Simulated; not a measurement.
# Mo/AlN/Mo: conductance against the thickness of the layer, part 2 of 7

Aim: the conductance of Mo/AlN/Mo junctions as the barrier thickens. Both electrodes are Mo bcc(001); the barrier is AlN zinc blende(001) (N and N faces). In the first transport cell, after relaxation, the nearest pair of electrode and barrier is Mo–N at 2.11 Å, at a slant, at the lower face and Mo–N at 2.16 Å, at a slant, at the upper one. All share a net of side 3.15 Å, which strains the lower electrode by +0.0 % and the barrier by +1.2 %, against typed lattice constants near PBE's. The first steps treat the bulk electrodes alone.

PBE DFT, plane waves, PAW files (the session's first sound run).

So far: The structure; The strained electrode.

## (3) Relaxing the interfaces

System of this step: Mo/AlN/Mo. The cell holds 17 atoms: 8 Mo, 5 N and 4 Al. Its edges and angles: a = 3.150 Å, b = 3.150 Å, c = 37.526 Å, α = 90.0°, β = 90.0°, γ = 90.0°. Vacuum lies along c.

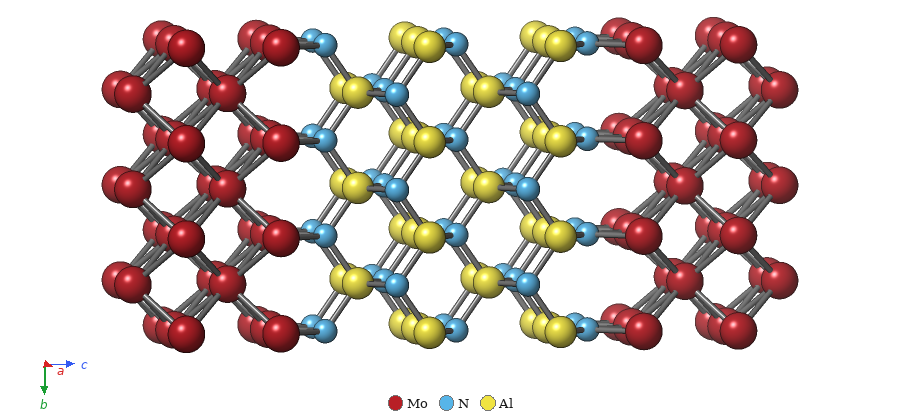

The cell of this step (molybdenum red, nitrogen blue, aluminium yellow). 2×3×1 cells are drawn. Some periodic images of atoms are drawn too.

Tunnelling depends exponentially on distance, so the interfaces are relaxed first. A short slab in vacuum serves: only the barrier and the layers next to it are taken over, and later cells can add or drop layers in the barrier's middle. The dipole correction removes the field that unlike faces would set up across the vacuum.

Contents of input.yaml:

```yaml
crystal:
  lattice:
    - [3.15, 0.0, 0.0]
    - [0.0, 3.15, 0.0]
    - [0.0, 0.0, 37.5255562483]
  atoms:
    - { symbol: Mo, position: [0.5, 0.5, 0.2131880457] }
    - { symbol: Mo, position: [0.0, 0.0, 0.2551594422] }
    - { symbol: Mo, position: [0.5, 0.5, 0.2971308387] }
    - { symbol: Mo, position: [0.0, 0.0, 0.3391022352] }
    - { symbol: "N", position: [0.5, 0.0, 0.3837683027] }
    - { symbol: Al, position: [0.5, 0.5, 0.412826227] }
    - { symbol: "N", position: [0.0, 0.5, 0.4418841513] }
    - { symbol: Al, position: [0.0, 0.0, 0.4709420757] }
    - { symbol: "N", position: [0.5, 0.0, 0.5] }
    - { symbol: Al, position: [0.5, 0.5, 0.5290579243] }
    - { symbol: "N", position: [0.0, 0.5, 0.5581158487] }
    - { symbol: Al, position: [0.0, 0.0, 0.587173773] }
    - { symbol: "N", position: [0.5, 0.0, 0.6162316973] }
    - { symbol: Mo, position: [0.0, 0.0, 0.6608977648] }
    - { symbol: Mo, position: [0.5, 0.5, 0.7028691613] }
    - { symbol: Mo, position: [0.0, 0.0, 0.7448405578] }
    - { symbol: Mo, position: [0.5, 0.5, 0.7868119543] }
kpoints:
  mp_grid: { grid: [8, 8, 1] }
scf:
  occupations: { method: fermi_dirac, width: 0.1 }
  max_iter: 150
hamiltonian:
  xc: pbe
efield:
  axis: 3
  dipole_correction: true
relax:
  f_tol: 0.04
  max_steps: 60
output:
  forces: true
```

On the command line:

```sh
> dft run input.yaml --threads 4 --pin off --max-ram 12288MiB --backend cpu --events-out ev --progress --plain --runs-dir out
```

Numbers of over 12 decimals in the logs are rounded to 6 here.

The program printed:

```text
[...]
Crystal: 17 atoms, lattice volume = 372.347 Å³
Basis set: ecut = 420 eV, 7333 PW (Γ), exchange–correlation on 48×48×512 points (8 copies of the dense FFT grid, shifted against one another)
Bands: 92, of which v1, the nominal top of the filled ones, is band 75 counted from 1 (74 counted from 0)
Symmetry: 4 space group operations
[...]
k-points: 25 of 64
[...]
SCF iter   1: F=—  HF=-43722.564296 eV  |F-HF|=—  |Δ(HF+E_count)|=         —  Δρ=1.49e-2  dr2=3.55e1  ethr=1.77e-3  p=-0.016 e·Å  D=-7.64e-3 V/Å  ΔV_dip=0.29 eV  dr2_dipole=3.19e1  V_vac-E_F(+/−)=4.37/4.08 eV  ⟨swp⟩=8.9  Hψ=11093  notcnv=0
efield: sawtooth ramp at fractional position 0.9500 (placed from the atoms, in the widest stretch of the axis that holds none; the zero of the levels goes with the place), width 0.1000; the density the first Hamiltonian is built on has a dipole p = -0.016 e·Å; the dipole correction subtracts the counter field D = -7.64e-3 V/Å, which shifts the + side's vacuum level by +0.29 eV against the − side's; the planar-averaged density in the ramp window peaks in size at 7.5e-5 e/Å³
[...]
SCF iter   2: F=—  HF=-43722.310256 eV  |F-HF|=—  |Δ(HF+E_count)|=   2.54e-1  Δρ=6.52e-3  dr2=6.98e-1  ethr=1.77e-3  p=0.005 e·Å  D=2.30e-3 V/Å  ΔV_dip=-0.09 eV  dr2_dipole=3.33e-2  V_vac-E_F(+/−)=3.82/3.90 eV  ⟨swp⟩=2.1  Hψ=3011  notcnv=0
[...]
SCF iter   7: F=-43722.277682 eV  HF=-43722.277686 eV  |F-HF|=3.94e-6  |Δ(HF+E_count)|=   1.52e-5  Δρ=4.57e-5  dr2=1.23e-5  ethr=2.68e-8  p=-0.001 e·Å  D=-7.23e-4 V/Å  ΔV_dip=0.03 eV  dr2_dipole=3.22e-8  V_vac-E_F(+/−)=3.92/3.89 eV  ⟨swp⟩=4.7  Hψ=7430  notcnv=0
WARN: efield: at this solve's end the planar-averaged density reaches 1.18e-5 e/Å³ inside the ramp window [0.9234, 0.0766] (bound 1e-5 e/Å³); the window's nearer edge stands 5.12 Å from this solve's nearest atom along the axis. Its work functions, free energy, forces, stress, dipole, levels and responses can be off, and this figure does not tell by how much. A short vacuum, a low `basis.ecutwfc` or `basis.ecutrho_ratio` and negative occupations (`scf.occupations.method`) can put density there. See the manual's quickstart, § The vacuum guard
SCF 1 converged in 7 iterations: F = -43722.277682 eV  dr2 = 1.23e-5
[...]
relax step   1: F+E_penalty+E_count = -43722.27768175 eV  Δ(F+E_penalty+E_count) = +0.000e0 eV  max|allowed force component| = 2.390e0 eV/Å  Δτ_max = 0.0000 Å  (7 SCF iters, dr2 threshold 4.00e-5 eV, accepted)
[...]
SCF iter   1: F=—  HF=-43723.111631 eV  |F-HF|=—  |Δ(HF+E_count)|=         —  Δρ=1.54e-2  dr2=3.11e0  ethr=2.04e-3  p=-0.001 e·Å  D=-7.23e-4 V/Å  ΔV_dip=0.03 eV  dr2_dipole=1.72e-1  V_vac-E_F(+/−)=3.91/3.88 eV  ⟨swp⟩=1.0  Hψ=8597  notcnv=0
efield: sawtooth ramp at fractional position 0.9500 (handed on by an earlier solve), width 0.1000; the density the first Hamiltonian is built on has a dipole p = -0.001 e·Å; the dipole correction subtracts the counter field D = -7.23e-4 V/Å, which shifts the + side's vacuum level by +0.03 eV against the − side's; the planar-averaged density in the ramp window peaks in size at 9.9e-6 e/Å³
[...]
SCF iter   2: F=—  HF=-43723.055417 eV  |F-HF|=—  |Δ(HF+E_count)|=   5.62e-2  Δρ=1.15e-2  dr2=1.17e0  ethr=2.04e-3  p=-0.001 e·Å  D=-3.71e-4 V/Å  ΔV_dip=0.01 eV  dr2_dipole=3.50e-4  V_vac-E_F(+/−)=3.86/3.85 eV  ⟨swp⟩=2.7  Hψ=4345  notcnv=0  defer=1
[...]
SCF iter   7: F=-43722.933892 eV  HF=-43722.933898 eV  |F-HF|=6.73e-6  |Δ(HF+E_count)|=   8.11e-6  Δρ=4.92e-5  dr2=1.26e-5  ethr=5.80e-8  p=-0.001 e·Å  D=-3.25e-4 V/Å  ΔV_dip=0.01 eV  dr2_dipole=2.84e-8  V_vac-E_F(+/−)=3.91/3.90 eV  ⟨swp⟩=4.1  Hψ=6781  notcnv=0
SCF 2 converged in 7 iterations: F = -43722.933892 eV  dr2 = 1.26e-5
relax step   2: F+E_penalty+E_count = -43722.93389167 eV  Δ(F+E_penalty+E_count) = -6.562e-1 eV  max|allowed force component| = 1.512e0 eV/Å  Δτ_max = 0.1948 Å  (7 SCF iters, dr2 threshold 1.00e-4 eV, accepted)
SCF iter   1: F=—  HF=-43723.446160 eV  |F-HF|=—  |Δ(HF+E_count)|=         —  Δρ=1.91e-2  dr2=1.25e1  ethr=3.10e-3  p=-0.001 e·Å  D=-3.25e-4 V/Å  ΔV_dip=0.01 eV  dr2_dipole=4.47e-1  V_vac-E_F(+/−)=3.83/3.82 eV  ⟨swp⟩=5.2  Hψ=5479  notcnv=0  defer=1
[...]
SCF iter   7: F=-43723.177336 eV  HF=-43723.177342 eV  |F-HF|=6.27e-6  |Δ(HF+E_count)|=   1.20e-5  Δρ=4.76e-5  dr2=2.33e-5  ethr=6.71e-8  p=-0.002 e·Å  D=-1.01e-3 V/Å  ΔV_dip=0.04 eV  dr2_dipole=9.98e-7  V_vac-E_F(+/−)=3.86/3.82 eV  ⟨swp⟩=3.0  Hψ=8658  notcnv=0
SCF 3 converged in 7 iterations: F = -43723.177336 eV  dr2 = 2.33e-5
relax step   3: F+E_penalty+E_count = -43723.17733570 eV  Δ(F+E_penalty+E_count) = -2.434e-1 eV  max|allowed force component| = 4.034e-1 eV/Å  Δτ_max = 0.1947 Å  (7 SCF iters, dr2 threshold 1.00e-4 eV, accepted)
[...]
relax step   4: F+E_penalty+E_count = -43723.20633942 eV  Δ(F+E_penalty+E_count) = -2.900e-2 eV  max|allowed force component| = 1.355e-1 eV/Å  Δτ_max = 0.0720 Å  (8 SCF iters, dr2 threshold 1.16e-5 eV, accepted)
[...]
relax step   5: F+E_penalty+E_count = -43723.20212551 eV  Δ(F+E_penalty+E_count) = +4.214e-3 eV  max|allowed force component| = 2.441e-1 eV/Å  Δτ_max = 0.0258 Å  (8 SCF iters, rejected (line search))
SCF iter   1: F=—  HF=-43723.211747 eV  |F-HF|=—  |Δ(HF+E_count)|=         —  Δρ=1.83e-3  dr2=3.88e-2  ethr=4.20e-4  p=-0.002 e·Å  D=-8.72e-4 V/Å  ΔV_dip=0.03 eV  dr2_dipole=2.79e-3  V_vac-E_F(+/−)=3.87/3.84 eV  ⟨swp⟩=2.1  Hψ=3389  notcnv=0  defer=2
[...]
SCF iter   8: F=-43723.209278 eV  HF=-43723.209278 eV  |F-HF|=1.72e-8  |Δ(HF+E_count)|=   1.02e-7  Δρ=2.63e-6  dr2=4.32e-8  ethr=6.71e-11  p=-0.002 e·Å  D=-8.57e-4 V/Å  ΔV_dip=0.03 eV  dr2_dipole=1.40e-9  V_vac-E_F(+/−)=3.88/3.84 eV  ⟨swp⟩=5.0  Hψ=7850  notcnv=0
SCF 6 converged in 8 iterations: F = -43723.209278 eV  dr2 = 4.32e-8
relax step   6: F+E_penalty+E_count = -43723.20927829 eV  Δ(F+E_penalty+E_count) = -2.939e-3 eV  max|allowed force component| = 3.169e-2 eV/Å  Δτ_max = 0.0126 Å  (8 SCF iters, accepted)
SCF converged after 8 iterations
Free energy (F): -43723.209278 eV
[...]
Internal energy: -43722.930622 eV  (E = F + TS)
E sigma→0 (E₀):  -43723.069950 eV
Entropy (-TS):   -0.278656 eV (-16.392 meV/atom)
Fermi energy:    7.644851 eV
Dipole field:    D = -0.000894 V/Å  (p = -0.001839 e·Å, saw-weighted, corrected)
Work function:   Φ+ = 3.8753 eV   Φ− = 3.8418 eV
Levels:          The Fermi level and band energies are counted from a zero that moves with the ramp; work functions are not
[...]
--- Forces (eV/Å), atoms counted from 1 ---
  atom   1  Mo     0.00000000     0.00000000     0.00240337
  atom   2  Mo     0.00000000     0.00000000     0.00183036
  atom   3  Mo     0.00000000     0.00000000     0.02234180
  atom   4  Mo    -0.00000000     0.00000000    -0.02104649
  atom   5  N      0.00000000     0.00000000     0.03072342
  atom   6  Al    -0.00000000     0.00000000    -0.01003042
  atom   7  N      0.00000000     0.00000000     0.02256231
  atom   8  Al    -0.00000000     0.00000000    -0.02372705
  atom   9  N      0.00000000     0.00000000     0.02060257
  atom  10  Al    -0.00000000     0.00000000    -0.02371054
  atom  11  N      0.00000000     0.00000000     0.01452066
  atom  12  Al    -0.00000000     0.00000000    -0.02649400
  atom  13  N      0.00000000     0.00000000     0.03044138
  atom  14  Mo    -0.00000000     0.00000000    -0.03168812
  atom  15  Mo     0.00000000     0.00000000     0.00081789
  atom  16  Mo    -0.00000000     0.00000000    -0.00864576
  atom  17  Mo    -0.00000000     0.00000000    -0.00085571
  max |Σ_I F_I| component: 4.57e-5 eV/Å
--- Relaxed structure (6 steps of the walk, 5 accepted, 0 SCFs on fresh bases) ---
  F+E_penalty+E_count = -43723.20927829 eV   max|allowed force component| = 3.169e-2 eV/Å
  atoms:
    - { symbol: Mo, position: [0.500000, 0.500000, 0.223054] }
    - { symbol: Mo, position: [9.704217067052991e-18, 0.0, 0.260051] }
    - { symbol: Mo, position: [0.500000, 0.500000, 0.303087] }
    - { symbol: Mo, position: [1.3448889308142275e-17, 0.0, 0.345881] }
    - { symbol: N, position: [0.500000, 0.0, 0.383258] }
    - { symbol: Al, position: [0.500000, 0.500000, 0.411477] }
    - { symbol: N, position: [-1.944058721181533e-18, 0.500000, 0.440904] }
    - { symbol: Al, position: [-2.5579079068884636e-18, 0.0, 0.469653] }
    - { symbol: N, position: [0.500000, 0.0, 0.498928] }
    - { symbol: Al, position: [0.500000, 0.500000, 0.527667] }
    - { symbol: N, position: [-2.3841646021224992e-18, 0.500000, 0.556914] }
    - { symbol: Al, position: [-2.9989229567195657e-18, 0.0, 0.585662] }
    - { symbol: N, position: [0.500000, 0.0, 0.617153] }
    - { symbol: Mo, position: [-8.87029521463843e-18, 0.0, 0.656427] }
    - { symbol: Mo, position: [0.500000, 0.500000, 0.699225] }
    - { symbol: Mo, position: [-5.962433141920957e-18, 0.0, 0.741835] }
    - { symbol: Mo, position: [0.500000, 0.500000, 0.778825] }
```

Elapsed: 2.2 min, on 4 threads of Arm Neoverse V1, shared host; peak memory 1.4 GiB; 8.6 min of CPU time.

This run has no spin polarisation although its electron count is odd.

The steps of the relaxation:

```tsv
step	energy less that of the first step (eV)	largest force component (eV/Å)
1	0.0000	2.3902
2	-0.6562	1.5120
3	-0.8997	0.4034
4	-0.9287	0.1355
5	-0.9244	0.2441
6	-0.9316	0.0317
```

Relaxation step 5 was tried and not accepted.

The run keeps the 4 symmetry operations that it works with, so distortions that break them were not tested.

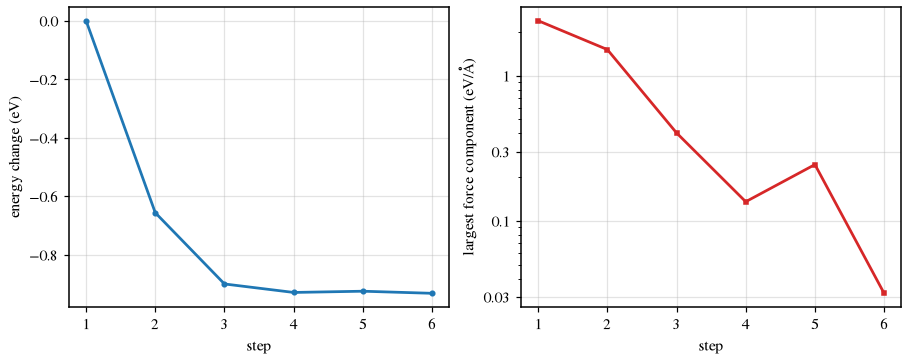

Energy and largest force along the relaxation.

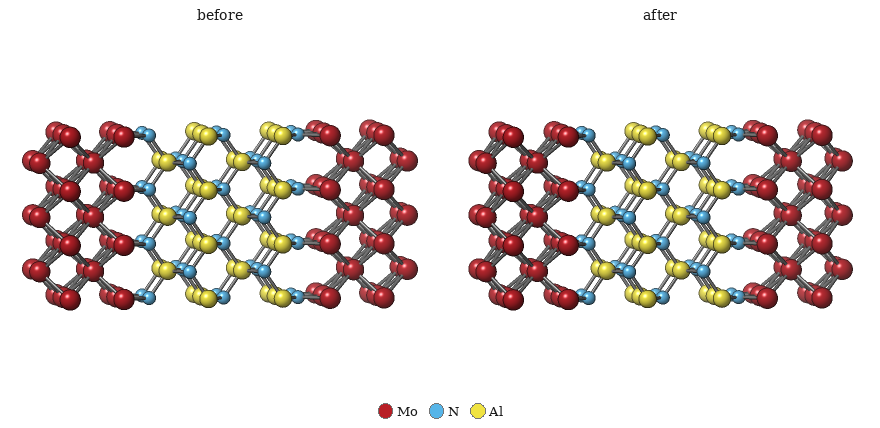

Before and after, at one scale.

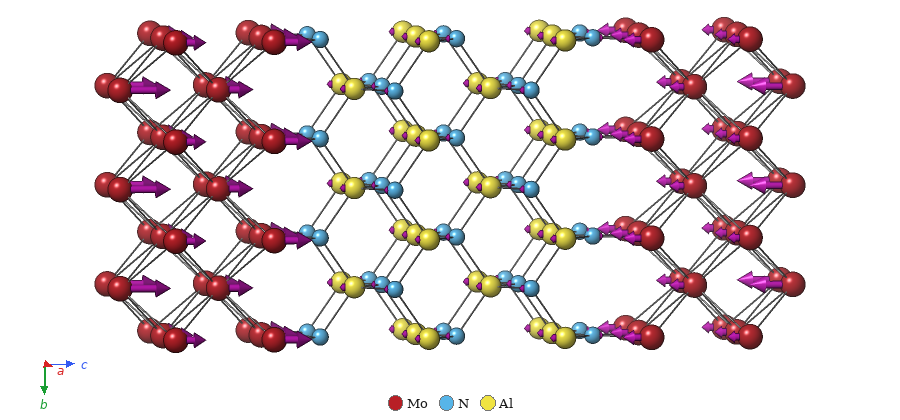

Displacements in the relaxation, exaggerated; the longest in the cell stands for 0.37 Å. 2×3×1 cells are drawn. Some periodic images of atoms are drawn too.

The atoms that moved most (Å):

```tsv
atom	dx	dy	dz	length
Mo1	0.000	0.000	0.370	0.370
Mo17	0.000	0.000	-0.300	0.300
Mo4	0.000	0.000	0.254	0.254
Mo3	0.000	0.000	0.224	0.224
Mo2	0.000	0.000	0.184	0.184
Mo14	0.000	0.000	-0.168	0.168
Mo15	0.000	0.000	-0.137	0.137
Mo16	0.000	0.000	-0.113	0.113
```

Numbers from this step:

| Item | Value |
| --- | --- |
| free energy | -43723.2093 eV |
| Fermi energy | 7.645 eV |

The largest force component on a free atom ends at 0.032 eV/Å. At one or more of this run's solves the program warned of density in the dipole ramp over its bound, where dipole, forces and levels can be off.

(Continued in part 3 of 7.)

[Logs are printed without paths, hosts, clocks, repeated set-up lines and the standing remarks that a program may print on its own settings, such as how far it seeks lower states.]

[Hosts, paths, dates, database ids (printed as entryN), source tags and the programs' standing remarks are cut or masked in the printed files.]
